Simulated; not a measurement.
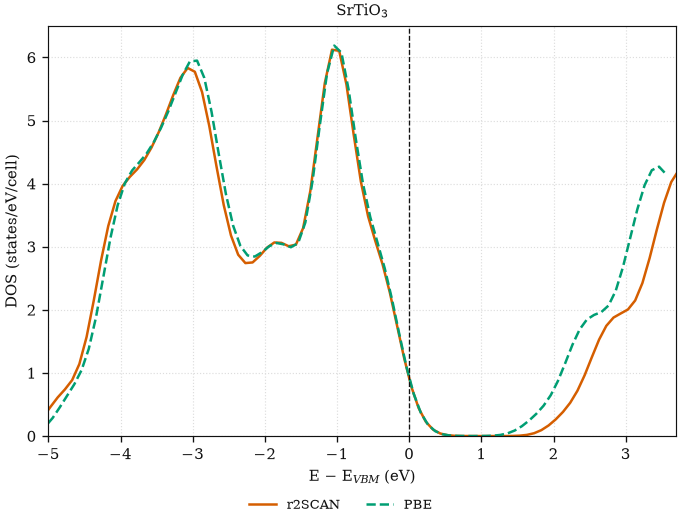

Total densities of states of SrTiO₃ (cubic perovskite type before straining), space group P4/mmm, 5 atoms in the cell, relaxed with r2SCAN, then under +4 % epitaxial xy strain (a = 4.063 Å, c = 3.824 Å (tetragonal axes)), by two methods on the same cell. The DOS curves are built from the levels of the k mesh with Gaussians 0.55 eV wide, which also blur the band edges; ripples of that width can come from the mesh. Each is counted from its own valence-band top.

How do the methods compare?

Answer. r2SCAN gives a gap of 2.06 eV and PBE gives a gap of 1.70 eV.

Settings. r2SCAN: built-in PAW set, no spin polarisation, no spin-orbit coupling, 6×6×6 k mesh, 500 eV cutoff, fixed occupations. PBE: built-in PAW set, no spin polarisation, no spin-orbit coupling, 6×6×6 k mesh, 420 eV cutoff, Fermi-Dirac smearing of 0.02 eV.

Gaps are the smallest over all k points computed. The cell is at −9 GPa in r2SCAN and −5 GPa in PBE. LDA, GGA and most meta-GGA functionals understate gaps. The cell was built by a generator and needn't be a form met in nature. r2SCAN: the PAW data sets were made with another functional.

Wall-clock times with 5 atoms in the input: PBE single point, 1.8 s; r2SCAN single point, 4 s. They ran on 2 threads of AMD EPYC 7R13 (Zen 3). Launch command: `dft run input.yaml --threads 2 --pin off --max-ram 29491MiB --backend cpu --events-out ev --progress --plain --runs-dir out`. This isn't a like-for-like benchmark. The hosts were shared with other jobs. The program was a development build.
